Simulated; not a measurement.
Run report: WSi2, band-structure calculation

System: WSi2 (3 atoms in the cell).
Method: DFT, PBE, PAW with the program's default frozen-core files, scalar-relativistic, no spin polarisation.

It belongs to a series of runs on one base structure; here: volume scaled by 1, PAW files. Figures and captions count atoms from 1; the log counts them from 0 in places.

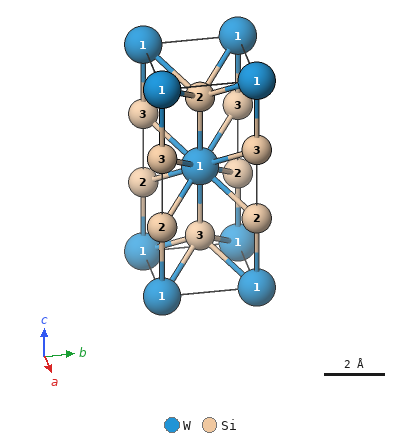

Fig. 1: The structure (ball-and-stick view of the cell 2 times as large as that of the calculation, set on its symmetry axes, seen at an oblique angle; atoms are numbered from 1 in the order of the input).

**Input**
```yaml
crystal:
  lattice:
    - [-1.6143353797, 1.6143353797, 3.9349081566]
    - [1.6143353797, -1.6143353797, 3.9349081566]
    - [1.6143353797, 1.6143353797, -3.9349081566]
  atoms:
    - { symbol: W, position: [0.0, 0.0, 0.0] }
    - { symbol: Si, position: [0.3345059879, 0.3345059879, 0.0] }
    - { symbol: Si, position: [-0.3345059879, -0.3345059879, 0.0] }
kpoints:
  mp_grid: { grid: [14, 14, 14] }
  band_path:
    path:
      - [0.0, 0.0, 0.0]
      - [0.0, 0.0, 0.5]
      - [0.25, 0.25, 0.25]
      - [0.0, 0.5, 0.0]
      - [0.0, 0.0, 0.0]
      - [0.5, 0.5, -0.5]
      - [0.2920783148, 0.7079216852, -0.2920783148]
      - [-0.2920783148, 0.2920783148, 0.2920783148]
      - [0.0, 0.0, 0.0]
    npoints: 8
scf:
  occupations: { method: fermi_dirac, width: 0.1 }
hamiltonian:
  xc: pbe
  pseudopotentials: { kind: paw }
output:
  forces: true
  stress: true
  eigenvalues: true
  populations: true
  dos: { projected: true, de: 0.2, e_range: [-14, 8] }
  write_density: true
  write_potential: true
  elf: true
  volumetric_format: npy
```

Machine: 1 thread of AMD EPYC (Zen 3), 32 GiB of memory available, shared host.

Launched with:
```bash
dft run input.yaml --threads 1 --pin off --max-ram 3072MiB --backend cpu --events-out ev --progress --plain --runs-dir out
```

**What the program printed**
```
Engine: dft, x86_64-unknown-linux-gnu
Pseudopotentials: kind: paw
Pseudopotential: W, paw, valence charge 14, recommended cutoff 420 eV (normal), W.paw
Pseudopotential: Si, paw, valence charge 4, recommended cutoff 420 eV (normal), Si.paw
Functional definition: PBE
  parameter kappa = 0.804
  parameter beta = 0.06672455060314922
  exchange = pbe_x(kappa = kappa, mu = beta*pi^2/3)
  correlation = pbe_c(beta = beta)
Crystal: 3 atoms, lattice volume = 41.019 Å³
Basis set: ecut = 420 eV, 793 PW (Γ), exchange–correlation on 64×64×64 points (8 copies of the dense FFT grid, shifted against one another)
Bands: 15, of which v1, the nominal top of the filled ones, is band 11 counted from 1 (10 counted from 0)
Symmetry: 16 space group operations
Space group: I4/mmm (ITA 139), of the structure as read, at distance tolerance 3.4e-5 Å
k-points: 244 of 2744
Non-local potential: W, projectors of the file, l = 0: 3, l = 1: 2, l = 2: 2, l = 3: 1
Non-local potential: Si, projectors of the file, l = 0: 2, l = 1: 2, l = 2: 2
PAW form: soft (Blöchl's): semilocal exchange-correlation on the pseudo side does not see the compensation charge
PAW one-centre angular grid: W, 590 points (default); XC on 64 Gauss nodes
PAW one-centre angular grid: Si, 110 points (default); XC on 64 Gauss nodes
Initial density: superposition of atomic densities (neutral atoms: chi_scale 0, normalization atom), corrected by the library's trained network
Initial wavefunctions: pseudopotential atomic-orbital guess
Functional: x = pbe(κ = 0.804, μ = 0.2195149727645171), c = pbe(β = 0.06672455060314922)
SCF iter   1: F=—  HF=-11657.464887 eV  |F-HF|=—  |Δ(HF+E_count)|=         —  Δρ=3.30e-3  dr2=1.81e-3  ethr=1.77e-3  ⟨swp⟩=5.0  Hψ=21082  notcnv=0
preconditioner: auto → Kerker (q_TF=auto, 2.459 Å⁻¹)  [metal: Δε(μ)=0.017 eV  Ē_g=8.022 eV  σ=0.100 eV  W_gap=0.04  n_scr=10 (ndim 8)  ℏωp=21.7 eV  f_vac=0.000  D(μ)=0.31/eV (n_scr^D=0)]
SCF iter   2: F=—  HF=-11657.465276 eV  |F-HF|=—  |Δ(HF+E_count)|=   3.88e-4  Δρ=1.89e-3  dr2=7.08e-4  ethr=8.22e-6  ⟨swp⟩=1.1  Hψ=5651  notcnv=0
SCF iter   3: F=—  HF=-11657.465416 eV  |F-HF|=—  |Δ(HF+E_count)|=   1.41e-4  Δρ=1.89e-4  dr2=1.90e-5  ethr=3.22e-6  ⟨swp⟩=2.5  Hψ=5263  notcnv=0
SCF iter   4: F=—  HF=-11657.465418 eV  |F-HF|=—  |Δ(HF+E_count)|=   1.68e-6  Δρ=8.11e-5  dr2=1.89e-6  ethr=8.63e-8  ⟨swp⟩=2.4  Hψ=5128  notcnv=0
SCF iter   5: F=—  HF=-11657.465418 eV  |F-HF|=—  |Δ(HF+E_count)|=   4.38e-8  Δρ=1.37e-5  dr2=1.07e-7  ethr=8.58e-9  ⟨swp⟩=2.0  Hψ=5117  notcnv=0
SCF iter   6: F=-11657.465418 eV  HF=-11657.465418 eV  |F-HF|=1.62e-9  |Δ(HF+E_count)|=   1.10e-8  Δρ=2.74e-6  dr2=3.56e-9  ethr=4.55e-10  ⟨swp⟩=8.0  Hψ=20093  notcnv=0
SCF 1 converged in 6 iterations: F = -11657.465418 eV  dr2 = 3.56e-9
  greatest PAW one-centre occupation: 1.000 electrons in one spin orbital (limit 2), on the W atom at site 0 (counted from 0), in its partial waves of l = 0
NSCF: frozen V_eff on 65 k-points
SCF converged after 6 iterations
Free energy (F): -11657.465418 eV
Harris-Foulkes:  -11657.465418 eV  (|F-HF|=1.62e-9)
Internal energy: -11657.454308 eV  (E = F + TS)
E sigma→0 (E₀):  -11657.459863 eV
Entropy (-TS):   -0.011110 eV (-3.703 meV/atom)
Fermi energy:    16.479161 eV
--- Per-component energies (eV) ---
  E_band       = -85.670772
  E_kinetic    = 540.128317
  E_local      = -956.005797  (includes V_loc(G=0)·N_el)
  E_nonlocal   = 50.500767
  E_hartree    = 374.130217
  E_xc         = -381.512463
  E_vxc        = -338.046408  (∫ρ·V_xc dr)
  E_paw        = -9588.247651  (= ΣΔE_a)
  E_vpaw       = -130.509539  (= ΣTr[D̂ρ^β])
  E_aug_tail   = -0.000070  (compensation charges beyond the density's cutoff)
  E_ewald      = -1696.447629
  E_smearing   = -0.011110  (= −TS)
  E_closure    = -0.000000  (closes the sum)
  Σ components = -11657.465418   (vs F -11657.465418, Δ=0.00e0)
--- Forces (eV/Å), atoms counted from 1 ---
  atom   1  W      0.00000000     0.00000000     0.00000000
  atom   2  Si     0.00000000    -0.00000000     0.00061105
  atom   3  Si     0.00000000     0.00000000    -0.00061105
  max |Σ_I F_I| component: 2.17e-19 eV/Å
--- Stress (GPa, compression-positive) ---
        0.036335       0.000000      -0.000000
        0.000000       0.036335       0.000000
       -0.000000       0.000000       0.001899
  P = ⅓ Tr σ = 0.0249 GPa (0.249 kbar)
--- Band table (eV; the first three rows and the last of 244) ---
  k-point 0: bands = ["-57.3383", "-21.6281", "-21.6079", "-21.6079", "2.5187", "9.7183", "12.7150", "13.2233", "13.6689", "13.6689", "17.0806", "19.1328", "19.4556", "19.5223", "19.5223"]
  k-point 1: bands = ["-57.3376", "-21.6262", "-21.6179", "-21.6167", "2.6819", "9.8664", "12.2298", "13.2575", "13.2620", "14.1765", "16.2954", "18.9124", "19.6416", "19.6646", "19.9144"]
  k-point 2: bands = ["-57.3357", "-21.6452", "-21.6413", "-21.6209", "3.1598", "10.2637", "11.6054", "12.3845", "13.3705", "14.7018", "14.8095", "18.7802", "19.9242", "19.9633", "20.5693"]
  k-point 243: bands = ["-57.3382", "-21.6440", "-21.6091", "-21.6091", "4.7478", "5.5513", "12.7160", "13.9314", "15.6350", "15.6350", "15.9813", "15.9813", "17.2526", "20.9096", "21.1964"]
--- Löwdin populations: 3 sites ---
  site symbol       q [e]
     0      W     13.8936
     1     Si      3.9350
     2     Si      3.9350
  spilling = 0.010743 (of n_electrons = 22.000000)
```

**File dos.tsv**
```
# E-E_F[eV]	g_bin_mean(E)[states/eV]	N(E)
# format = dft-dos/2
# fermi_ev = 16.479161
# fermi_mp_grid = 14 14 14
# fermi_mp_shift = 0 0 0
# tetrahedron_fermi_ev = 16.466677
# g_bin_mean(E): the states in a bin one row spacing wide, centred on E, divided by that spacing. States that the method places at a single energy (under output.dos.method: tetrahedron, those of a tetrahedron whose four corners have one energy) are counted whole in the row whose bin holds that energy (on the edge of two bins, in the lower row). The sum of g_bin_mean over a run of rows, times the row spacing, is the number of states from half a spacing under the first of them to half a spacing over the last (a plain sum, not the trapezoid rule).
-14.000000	3.317594e-3	8.000000e0
-13.800000	8.157971e-2	8.007238e0
-13.600000	1.384725e-1	8.029688e0
-13.400000	1.761172e-1	8.061317e0
-13.200000	2.144684e-1	8.100573e0
-13.000000	2.443906e-1	8.146461e0
-12.800000	2.764579e-1	8.198471e0
-12.600000	3.079546e-1	8.257072e0
-12.400000	3.370958e-1	8.321489e0
-12.200000	3.696424e-1	8.392077e0
-12.000000	4.065939e-1	8.469534e0
-11.800000	4.593394e-1	8.555261e0
-11.600000	4.875845e-1	8.651134e0
-11.400000	5.003382e-1	8.750298e0
-11.200000	5.092344e-1	8.851245e0
-11.000000	5.211382e-1	8.954255e0
-10.800000	5.469693e-1	9.060090e0
-10.600000	5.920799e-1	9.174237e0
-10.400000	6.458788e-1	9.297475e0
-10.200000	8.031842e-1	9.439572e0
-10.000000	8.041660e-1	9.607280e0
-9.800000	7.403629e-1	9.759525e0
-9.600000	8.506646e-1	9.912533e0
-9.400000	1.114811e0	1.012182e1
-9.200000	8.473861e-1	1.031149e1
-9.000000	9.183863e-1	1.048762e1
-8.800000	8.296317e-1	1.066353e1
-8.600000	7.851919e-1	1.082511e1
-8.400000	7.417714e-1	1.097748e1
-8.200000	6.940514e-1	1.112146e1
-8.000000	6.501523e-1	1.125618e1
-7.800000	5.954964e-1	1.138027e1
-7.600000	5.882217e-1	1.149556e1
-7.400000	6.188980e-1	1.161843e1
-7.200000	6.309233e-1	1.174284e1
-7.000000	6.324991e-1	1.186967e1
-6.800000	6.398059e-1	1.199578e1
-6.600000	8.115455e-1	1.213006e1
-6.400000	1.330466e0	1.235480e1
-6.200000	1.305751e0	1.262045e1
-6.000000	1.149385e0	1.286881e1
-5.800000	1.034382e0	1.308489e1
-5.600000	1.125424e0	1.329934e1
-5.400000	9.920710e-1	1.352744e1
-5.200000	6.433659e-1	1.367502e1
-5.000000	7.151890e-1	1.380649e1
-4.800000	9.264686e-1	1.396780e1
-4.600000	1.138552e0	1.417570e1
-4.400000	1.464092e0	1.443088e1
-4.200000	1.669486e0	1.475839e1
-4.000000	1.325087e0	1.505865e1
-3.800000	1.147699e0	1.530550e1
-3.600000	1.408246e0	1.554518e1
-3.400000	1.822302e0	1.587303e1
-3.200000	1.879328e0	1.624058e1
-3.000000	2.070907e0	1.663438e1
-2.800000	3.746540e0	1.716405e1
-2.600000	4.495476e0	1.804109e1
-2.400000	4.999381e0	1.900421e1
-2.200000	2.915457e0	1.985151e1
-2.000000	1.692288e0	2.027082e1
-1.800000	1.318085e0	2.055860e1
-1.600000	1.104894e0	2.080220e1
-1.400000	9.559623e-1	2.100518e1
-1.200000	8.648997e-1	2.118643e1
-1.000000	8.094578e-1	2.135316e1
-0.800000	7.967054e-1	2.151292e1
-0.600000	8.672129e-1	2.167858e1
-0.400000	7.770572e-1	2.185501e1
-0.200000	2.963314e-1	2.195787e1
0.000000	2.233578e-1	2.200272e1
0.200000	2.746172e-1	2.205081e1
0.400000	5.728432e-1	2.213206e1
0.600000	6.353111e-1	2.225787e1
0.800000	7.543152e-1	2.239336e1
1.000000	8.374162e-1	2.255552e1
1.200000	9.807277e-1	2.273088e1
1.400000	1.291200e0	2.295936e1
1.600000	1.505739e0	2.323866e1
1.800000	1.842332e0	2.357344e1
2.000000	1.884258e0	2.395017e1
2.200000	2.431613e0	2.436385e1
2.400000	2.762553e0	2.489881e1
2.600000	2.850442e0	2.548029e1
2.800000	1.722407e0	2.592622e1
3.000000	2.173524e0	2.631025e1
3.200000	1.743318e0	2.670173e1
3.400000	1.659242e0	2.704617e1
3.600000	1.599997e0	2.737086e1
3.800000	1.711599e0	2.769528e1
4.000000	1.859847e0	2.806036e1
4.200000	2.491793e0	2.846619e1
4.400000	2.740116e0	2.903846e1
4.600000	1.461711e0	2.946801e1
4.800000	7.956442e-1	2.967232e1
5.000000	5.108346e-1	2.979509e1
5.200000	4.185715e-1	2.988978e1
5.400000	2.321431e-1	2.995505e1
5.600000	1.003940e-1	2.998668e1
5.800000	2.436523e-2	2.999800e1
6.000000	3.680903e-3	2.999970e1
6.200000	3.360813e-4	3.000000e1
6.400000	0.000000e0	3.000000e1
6.600000	0.000000e0	3.000000e1
6.800000	0.000000e0	3.000000e1
7.000000	0.000000e0	3.000000e1
7.200000	0.000000e0	3.000000e1
7.400000	0.000000e0	3.000000e1
7.600000	0.000000e0	3.000000e1
7.800000	0.000000e0	3.000000e1
8.000000	0.000000e0	3.000000e1
```

**File populations.tsv**
```
# site	symbol	l	j	q
# orbitals = lowdin
# n_electrons = 22.000000
# spilling = 0.010743
0	W	0_5S	-	1.944263
0	W	0_6S	-	0.519545
0	W	1_5P	-	5.985617
0	W	2_5D	-	5.444169
1	Si	0_3S	-	1.197365
1	Si	1_3P	-	2.737670
2	Si	0_3S	-	1.197365
2	Si	1_3P	-	2.737670
```

**File rho_z.tsv**
```
# z_ang	rho[e/angstrom^3]
# format = dft-planar-average/11
# lattice	-1.614335380	1.614335380	3.934908157
# lattice	1.614335380	-1.614335380	3.934908157
# lattice	1.614335380	1.614335380	-3.934908157
# sites	3
# site	74	0.000000000	0.000000000	0.000000000
# site	14	0.000000000	0.000000000	2.632500680
# site	14	0.000000000	0.000000000	-2.632500680
0.000000	8.087008e-1
0.142164	8.050301e-1
0.284328	7.933151e-1
0.426492	7.718955e-1
0.568656	7.392558e-1
0.710820	6.952025e-1
0.852984	6.415235e-1
0.995148	5.818403e-1
1.137312	5.207829e-1
1.279476	4.629069e-1
1.421640	4.117999e-1
1.563804	3.696276e-1
1.705968	3.371215e-1
1.848132	3.138637e-1
1.990296	2.987233e-1
2.132460	2.903571e-1
2.274624	2.877024e-1
2.416788	2.903571e-1
2.558952	2.987233e-1
2.701116	3.138637e-1
2.843280	3.371215e-1
2.985444	3.696276e-1
3.127608	4.117999e-1
3.269772	4.629069e-1
3.411936	5.207829e-1
3.554100	5.818403e-1
3.696264	6.415235e-1
3.838428	6.952025e-1
3.980592	7.392558e-1
4.122756	7.718955e-1
4.264920	7.933151e-1
4.407084	8.050301e-1
```

**File v_z.tsv**
```
# z_ang	v_es[eV]	v_tot[eV]
# format = dft-planar-average/11
# xc	pbe
# density_cutoff_ev	1680
# datasets	W=:simpson_from_first_knot:soft	Si=:simpson_from_first_knot:soft
# lattice	-1.614335380	1.614335380	3.934908157
# lattice	1.614335380	-1.614335380	3.934908157
# lattice	1.614335380	1.614335380	-3.934908157
# sites	3
# site	74	0.000000000	0.000000000	0.000000000
# site	14	0.000000000	0.000000000	2.632500680
# site	14	0.000000000	0.000000000	-2.632500680
0.000000	-4.994711e0	-1.977725e1
0.142164	-4.797448e0	-1.953373e1
0.284328	-4.212050e0	-1.881033e1
0.426492	-3.258037e0	-1.762818e1
0.568656	-1.968090e0	-1.602194e1
0.710820	-3.874769e-1	-1.404282e1
0.852984	1.427203e0	-1.176664e1
0.995148	3.407453e0	-9.301621e0
1.137312	5.469766e0	-6.783126e0
1.279476	7.512098e0	-4.352215e0
1.421640	9.418550e0	-2.130637e0
1.563804	1.107900e1	-2.085410e-1
1.705968	1.242086e1	1.358055e0
1.848132	1.342902e1	2.548629e0
1.990296	1.412876e1	3.372937e0
2.132460	1.454095e1	3.849782e0
2.274624	1.467551e1	4.002878e0
2.416788	1.454095e1	3.849782e0
2.558952	1.412876e1	3.372937e0
2.701116	1.342902e1	2.548629e0
2.843280	1.242086e1	1.358055e0
2.985444	1.107900e1	-2.085410e-1
3.127608	9.418550e0	-2.130637e0
3.269772	7.512098e0	-4.352215e0
3.411936	5.469766e0	-6.783126e0
3.554100	3.407453e0	-9.301621e0
3.696264	1.427203e0	-1.176664e1
3.838428	-3.874769e-1	-1.404282e1
3.980592	-1.968090e0	-1.602194e1
4.122756	-3.258037e0	-1.762818e1
4.264920	-4.212050e0	-1.881033e1
4.407084	-4.797448e0	-1.953373e1
```

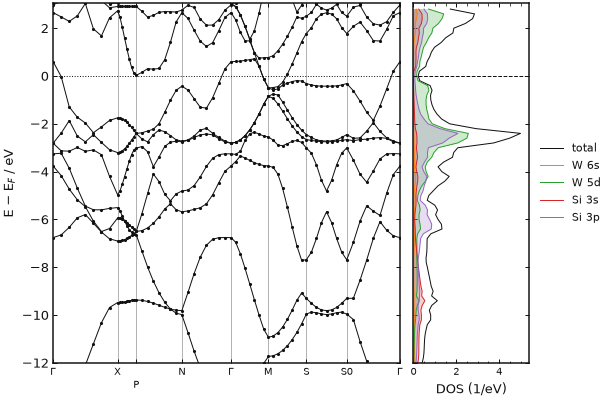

Fig. 2: Band structure along Γ–X–P–N–Γ–M–S–S0–Γ and density of states (projected on Löwdin-orthogonalised atomic shells), with energies from the Fermi level. Bands cross the Fermi level: a metal at this level of theory.

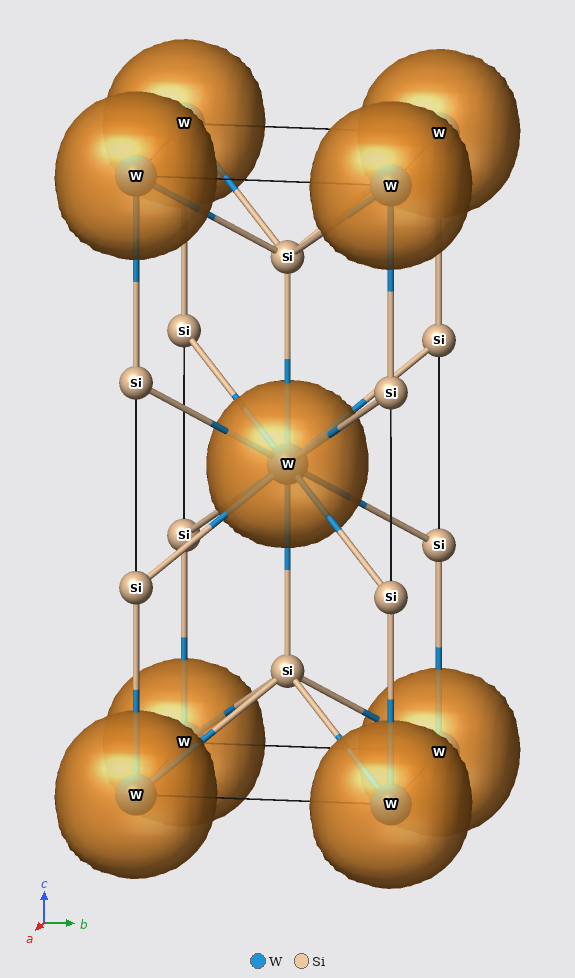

Fig. 3: Isosurface of the valence electron density at 0.6 e/Å³ (orange), seen slightly off an axis. Sticks mark near contacts. The outline is the cell set on symmetry axes. At this value the density breaks into separate islands; it holds about 45 % of the electrons treated as valence (semicore included). It is pinched off along the Si–W (2.63 Å) contacts. On the grid the lowest density along these lines, outside the cores, is 0.41 e/Å³ (Si–W, 2.63 Å). The plotted fields are those of the smooth pseudo-waves, so they aren't physical inside the PAW spheres.

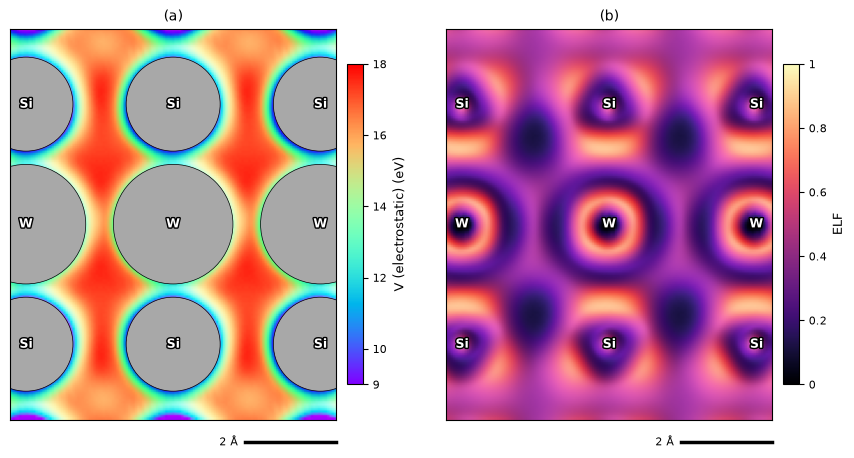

Fig. 4: (a) electrostatic potential energy of an electron; (b) electron localisation function on the (010) plane of the conventional cell. Grey discs, where drawn, cover atomic cores. Si–W (2.63 Å): the ELF is about 0.45 at the midpoint. The strong features right at W lie inside the PAW spheres (semicore, d or f shells) and say nothing about bonding. Outside the cores the potential energy rises away from the atoms and is highest about 1.6 Å from the nearest atoms; outside the discs it spans about 8 eV, and its zero is arbitrary.

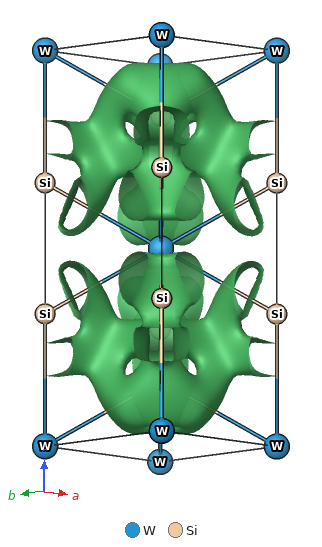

Fig. 5: Isosurface of the ELF at 0.55 (green), seen at an oblique angle. Only the valence region is drawn (cores and ρ < 0.01 e/Å³ removed). Sticks mark near contacts. The outline is the cell set on symmetry axes. Values along some short contacts: Si–W (2.63 Å): the ELF is about 0.45 at the midpoint.

**Summary**

```csv
quantity,value
outcome,converged
space group (tolerance 0.01 Å),I4/mmm (139)
electrons treated,22
free energy,−11657.4654 eV
Fermi energy,16.479 eV
pressure,0.02 GPa
electronic character,metal
largest force (length of the vector),0.001 eV/Å
wall time,8.5 s
peak memory,0.49 GiB
```

**Remarks**

Spin–orbit coupling is left out, which matters for W.
